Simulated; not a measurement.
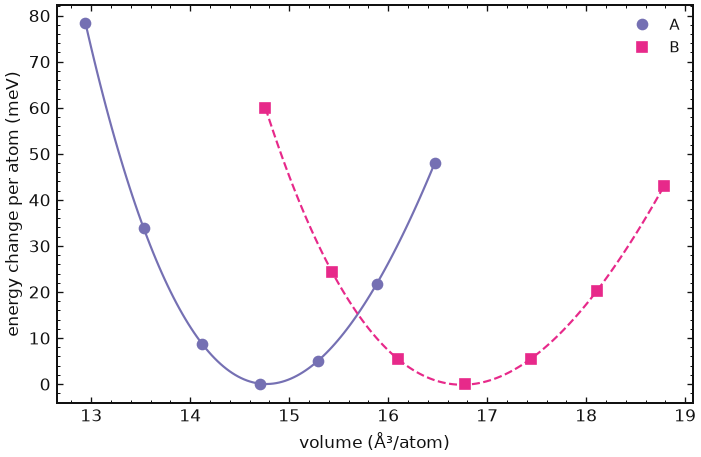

The figure compares two calculations of the energy against volume, each curve from its own zero. The first is for P, space group Fm-3m (No. 225).

The cell holds 1 atom.

Computed with an electronic-structure code: plane-wave DFT, scalar-relativistic PAW made under PBE with cores redone for the functional, no dispersion; the given relaxed cell is scaled uniformly, energy at zero smearing counts from the unscaled cell, pressure at the given Fermi-Dirac smearing is positive in compression. Level: revPBE, no spin polarisation.

- wave cutoff: 420 eV
- smearing width: 0.1 eV
- k mesh: 16×16×16

In the second, the level changes from revPBE to BLYP, each curve being scaled from that level's own relaxed cell. The second calculation uses k mesh 15×15×15.

Question: Which of A and B is the second calculation, and what did the change do?

Answer: B. The equilibrium volume rises from 14.77 to 16.75 Å³/atom (+13 %) and the bulk modulus falls from 92.0 to 66.9 GPa (−27 %).

V0 and the bulk modulus come from third-order Birch–Murnaghan fits.

Wall times: revPBE equation of state (7 runs), 0.3 to 0.44 s each on 2 threads of AMD EPYC 9R45 (Zen 5); BLYP equation of state (7 runs), 0.56 to 0.89 s each on 2 threads of Intel Xeon Platinum 8488C (Sapphire Rapids). Each time covers all that its run computed. The hosts were shared with other jobs. The program was a development build.
